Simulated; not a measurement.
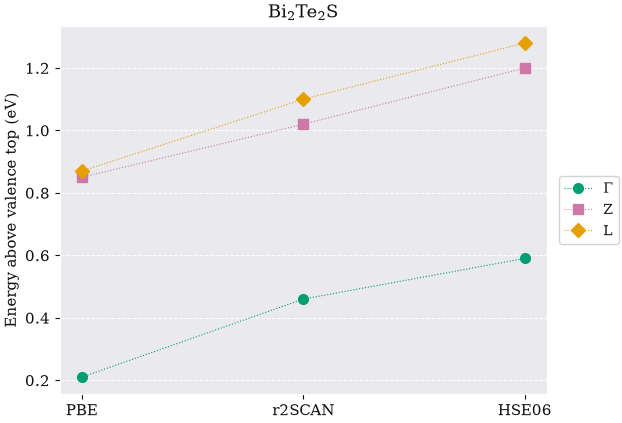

Lowest conduction level at each named k point, counted from the valence-band top at Γ, by several methods on one cell of Bi$_{2}$Te$_{2}$S, space group R-3m, 5 atoms in the primitive cell, relaxed with r2SCAN+rVV10, then under −2 % uniaxial z strain; a = 4.256 Å, c = 29.822 Å (hexagonal axes). All runs are without spin-orbit coupling and carry no moments. Points keep the names that they have in the unstrained cell. The names follow the standardised cell of this lattice; in reduced coordinates of the cell that was run, Z is (0.5, 0.5, 0.5) and L is (0.5, 0, 0).

**Does HSE06 shift these levels rigidly from PBE?**

The shifts are +0.38 eV at Γ, +0.35 eV at Z and +0.41 eV at L, and at points that aren't plotted +0.42 eV (F): over the named points that both runs hold, a spread of 0.07 eV on a mean of 0.39 eV, so one shift describes them only roughly.

**How do the methods rank at Γ?**

From low to high: PBE 0.21, r2SCAN 0.46, HSE06 0.59 eV.

**Do the methods agree on which of these conduction levels is lowest?**

Yes: all put it at Γ.

| method | program | Γ (eV) | Z (eV) | L (eV) |
| --- | --- | --- | --- | --- |
| PBE | unnamed code | 0.21 | 0.85 | 0.87 |
| r2SCAN | unnamed code | 0.46 | 1.02 | 1.10 |
| HSE06 | unnamed code | 0.59 | 1.20 | 1.28 |

Settings. PBE: built-in PAW set, 8×8×8 k mesh, 420 eV cutoff, Fermi-Dirac smearing of 0.02 eV. r2SCAN: built-in PAW set, 8×8×8 k mesh, 500 eV cutoff, fixed occupations. HSE06: built-in PAW set, 4×4×4 k mesh, 420 eV cutoff, fixed occupations.

Spin-orbit coupling is left out, which matters for Bi and Te and can close so small a gap. With spin-orbit coupling the bands at Γ invert, which makes this a topological insulator. The cell was built by a generator and needn't be a form met in nature. r2SCAN and HSE06: the PAW data sets were made with another functional. HSE06: the k mesh is coarse, so the values aren't converged, least of all with exact exchange. The names follow the standardised cell of this lattice; in reduced coordinates of the cell that was run, F is (0.5, 0, 0.5).

Wall-clock times with 5 atoms in the input: PBE single point, 15 s; r2SCAN single point, 29 s; HSE06 single point, 5.1 min. They ran on 4 threads of Intel Xeon at 2.5 GHz (Skylake/Cascade Lake). Launch command: `dft run input.yaml --threads 4 --pin off --max-ram 4608MiB --backend cpu --events-out ev --progress --plain --runs-dir out`. Each time covers all that its run computed. The hosts were shared, and the program was a development build.
